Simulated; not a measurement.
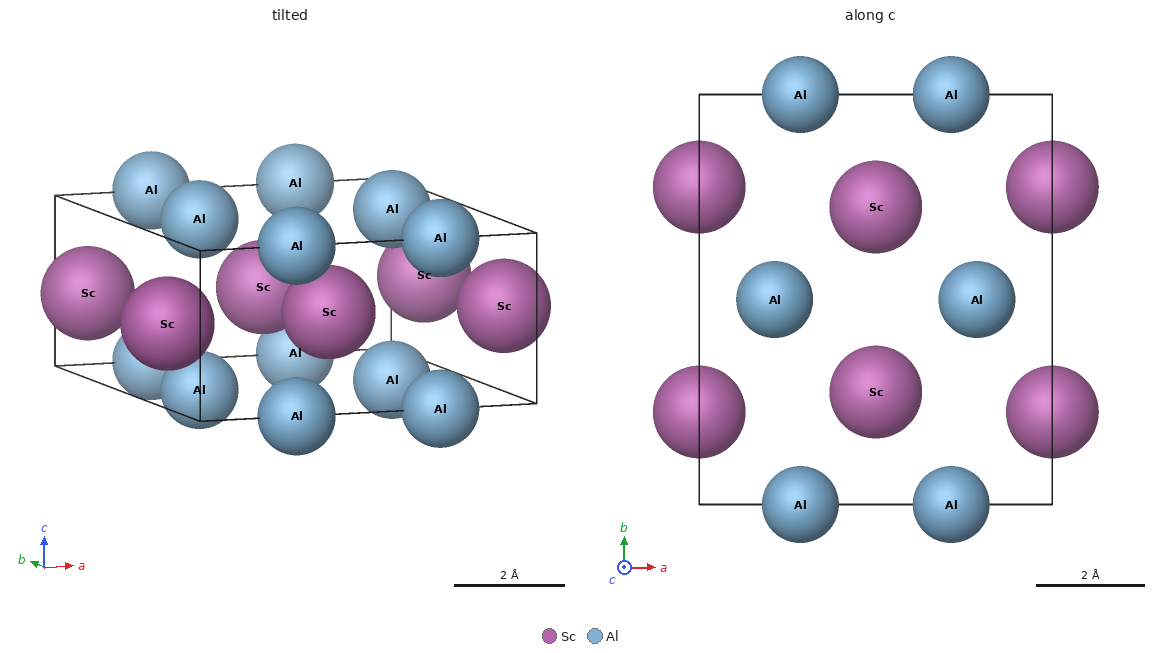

The image is a spheres-only drawing of a crystal, viewed slightly off an axis and along the c axis. Lines trace the edges of the conventional unit cell.

ScAl, space group Cmmm (No. 65), a = 6.543 Å, b = 7.596 Å, c = 3.142 Å, α = 90.00°, β = 90.00°, γ = 90.00°. The cell started as a structure type filled with these elements by a generator (whether the compound takes this form wasn't checked). Earlier steps of the study, as a rule a relaxation of our own, may have changed the cell and positions, so they can lie some per cent off the listed ones. The program was used for an electronic-structure calculation on it.

This one geometry was computed with an electronic-structure code (DFT, plane waves, PAW) at three levels of theory: PBEsol, r2SCAN and PBE.

Question: Which level gives the highest pressure at this volume, and what does that say about its equilibrium volume?

Answer: Highest: PBE (0.0 GPa), which points to the largest equilibrium volume. Lowest, with the smallest volume: PBEsol (-2.3 GPa). Levels within 0.5 GPa of each other can't be told apart.

Question: How does the band gap change with the level of theory?

Answer: All levels give a metal.

Question: Collect the results in a table.

Answer:
| level | cutoff (eV) | k-mesh of the run's cell | gap (eV) | pressure (GPa) |
| --- | --- | --- | --- | --- |
| PBEsol | 420 | 10×10×14 | metal | -2.3 |
| r2SCAN | 500 | 10×10×14 | metal | -0.6 |
| PBE | 420 | 10×10×14 | metal | 0.0 |

Gaps are taken on the k-mesh, the band path or extra points of each run.

Wall times with 4 atoms in the input: PBEsol single point, 62 s; r2SCAN single point, 1.7 min; PBE single point, 1.7 min. They ran on one thread of AMD EPYC 7R43 (Zen 3). Launch command: `dft run input.yaml --threads 1 --pin off --max-ram 2560MiB --backend cpu --events-out ev --progress --plain --runs-dir out`. The times give a sense of scale, and aren't a controlled comparison. The hosts were shared, and the program was a development build.
